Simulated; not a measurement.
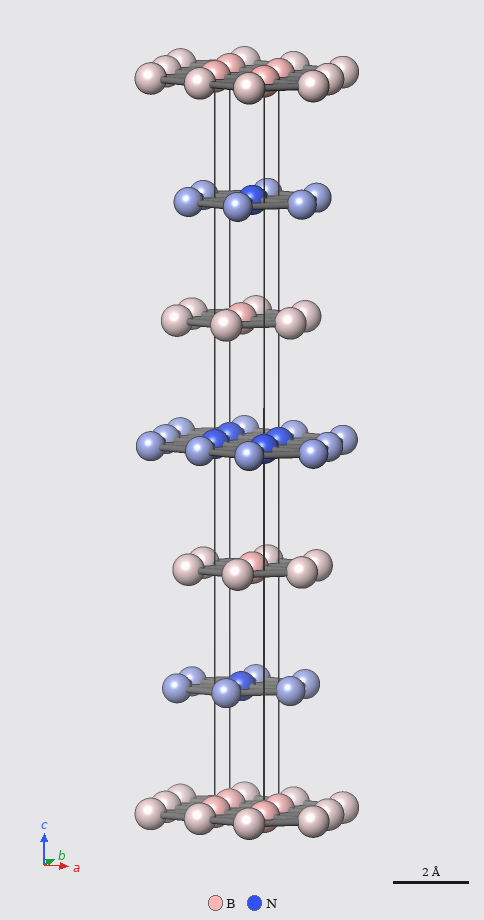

Shown here is a ball-and-stick view of the crystal, taken slightly off an axis. Thin lines show the conventional unit cell, with boundary atoms drawn in all their periodic places. Every bond is drawn to its end, so some atoms lie outside the box, in fainter colours.

Size of the cell: a = 1.803 Å, b = 1.803 Å, c = 19.903 Å, α = 90.00°, β = 90.00°, γ = 120.00°.

Bonding distances used: B–B up to 1.95 Å, N–N up to 2.07 Å (cut-off distances).

Q: What ratio of elements does the structure have?

A: BN. The cell holds 3 B, 3 N, counting shared atoms by their share.

Q: Name the space group.

A: R-3m (No. 166), with B on 3a and N on 3b.

Q: Describe the environment of the B atoms.

A: Six B at about 1.8 Å.

Q: Is the bonded network molecular, chain-like, layered or three-dimensional?

A: The contacts within bonding distance build B and N layers parallel to (001).

The structure was taken from a textbook structure type filled with these elements (whether it is the usual form wasn't checked). The geometry was optimised with the program, DFT r2SCAN, scalar-relativistic, plane waves, PAW.

Time and hardware: the r2SCAN cell relaxation behind this (2 atoms in its input) took 8.1 min on one thread of Arm Neoverse V2, with a peak memory of 1.4 GiB. The command was `dft run input.yaml --threads 1 --pin off --max-ram 3072MiB --backend cpu --events-out ev --progress --plain --runs-dir out`. The host was shared, and the program was a development build.
